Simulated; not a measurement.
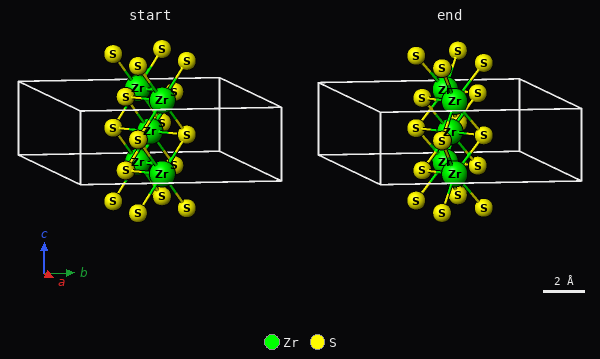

The structure of a wire of composition ZrS2 before (left) and after (right) a relaxation, at one scale.

A ball-and-stick model of the cell of the calculation, with the vacuum cut short, seen from a free direction.

Case: zigzag ribbon, 3 formula units a period, edge spins parallel.

Computed with an electronic-structure code, DFT PBE, scalar-relativistic, plane waves, PAW. Set-up: plane-wave cutoff 420 eV; k-point mesh 1 × 1 × 15; occupations gaussian; smearing width 0.05 eV; collinear spin; cell relaxed at fixed a, b, alpha, beta, gamma; force threshold 0.02 eV/Å; at most 45 steps.

Summarise the run.

The largest moves relative to the layer's centre, 0.39 Å, are those of Zr atoms. Largest moves by element: Zr 0.39 Å, S 0.28 Å. Along the periodic axis the drawn cell goes c 3.686 → 3.623 Å (−1.7 %). Some distances before and after: S–Zr 2.574 → 2.444 Å, S–Zr 2.574 → 2.479 Å, S–Zr 2.574 → 2.623 Å, S–Zr 2.574 → 2.544 Å. Among the angles between lasting bonds that change: S–Zr–S 180.0° → 160.5°, S–Zr–S 91.4° → 107.8°, S–Zr–S 91.4° → 95.7°. After 5 accepted moves (6 points after the start) the energy has fallen by 0.874 eV per cell of the calculation. The largest force component goes from 2.4 to 0.0071 eV/Å. The SCF was repeated once at an unchanged geometry on a basis and grid sized afresh for the cell, which shifted the energy by 0.3 meV per cell of the calculation at most. The program noted that the starting moments weren't kept. Cost: 2.5 min on 4 threads of Arm Neoverse V1, on a shared host, peak memory 1.7 GiB.
